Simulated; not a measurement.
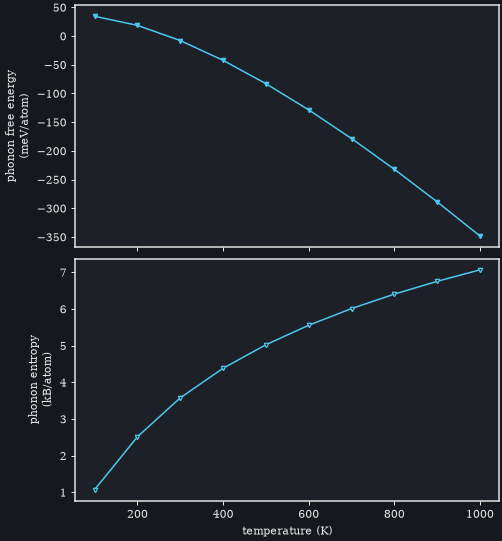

Plotted: phonon free energy and phonon entropy against temperature for YS, space group Fm-3m (No. 225) (cell built by us, not taken from a database).

Cell as given: a = 3.860 Å, b = 3.860 Å, c = 3.860 Å, α = 60.00°, β = 60.00°, γ = 60.00°; 2 atoms.

Calculation: plane-wave density functional theory, PAW datasets, Gaussian smearing 0.15 eV: harmonic lattice thermodynamics at fixed volume from displacements in the supercell given; kB is Boltzmann's constant. Level: PBEsol, no spin polarisation.

PAW set soft_2; wave cutoff 420 eV; symmetry use detected; k mesh of unit cell 12×12×12; supercell (3, 3, 3).

**How does the phonon free energy vary with temperature?**

It falls from 34 meV/atom at temperature 100 K to −348 meV/atom at 1000 K.

**What does the phonon entropy do across the range?**

It rises from 1.076 kB/atom at temperature 100 K to 7.067 kB/atom at 1000 K.

Note: a metal or a gap under 0.1 eV, low and unstable modes depend on mesh and smearing.

The computed values:

```tsv
temperature (K)	phonon free energy (meV/atom)	phonon entropy (kB/atom)
100	34	1.076
200	19	2.516
300	-8	3.578
400	-42	4.384
500	-83	5.025
600	-129	5.557
700	-178	6.011
800	-232	6.405
900	-289	6.754
1000	-348	7.067
```

Cost: the PBEsol phonon run behind this needed 6.7 min of wall time on 4 threads of Arm Neoverse V1, with a peak memory of 6.9 GiB. Command: `dft run input.yaml --threads 4 --pin off --max-ram 8192MiB --backend cpu --events-out ev --progress --plain --runs-dir out`. The host was shared, and the program was a development build.
